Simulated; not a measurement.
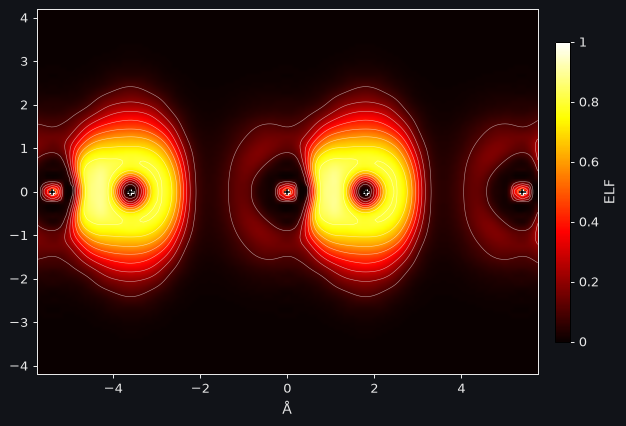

The ELF on a plane through atoms (crosses mark nuclei in the plane).

Computed with DFT PBE+D3(BJ), scalar-relativistic, plane waves, PAW.

Candidates:
A. AlN (slab), a = 6.24 Å, b = 6.24 Å, c = 15.50 Å, α = 90.00°, β = 90.00°, γ = 120.00°. PAW files of the earlier set (soft_1).
B. Hf₄S₉ (slab), a = 7.24 Å, b = 7.24 Å, c = 18.41 Å, α = 90.00°, β = 90.00°, γ = 120.00°. A point of a scan over the structure, not its minimum; not relaxed (largest force 0.9 eV/Å); PAW files of the earlier set (soft_1); the program warned that a starting moment wasn't kept; spin-polarised, but the moments vanished.
C. CdTe (slab), a = 4.69 Å, b = 4.69 Å, c = 28.00 Å, α = 90.00°, β = 90.00°, γ = 120.00°. A point of a scan over the structure, not its minimum; not relaxed (largest force 0.5 eV/Å); PAW files of the earlier set (soft_1).

Which system is this?

Answer. Candidate A: AlN on the (110) plane of the calculation cell, a cut from vacuum to vacuum, which holds Al and N. Al–N (1.80 Å): the ELF peaks at about 0.90 in the valence shell of N, 0.7 Å from its nucleus, and is about 0.90 at the midpoint.

Wall time of the runs: PBE+D3(BJ) single point (2 runs, 2 to 8 atoms), 9.2 to 22 s each on one thread; PBE+D3(BJ) relaxation (13 atoms), 5.2 min on 4 threads. They ran on Arm Neoverse V1 or Arm Neoverse V2. Each time covers all that its run computed. The hosts were shared with other jobs. The program was a development build.
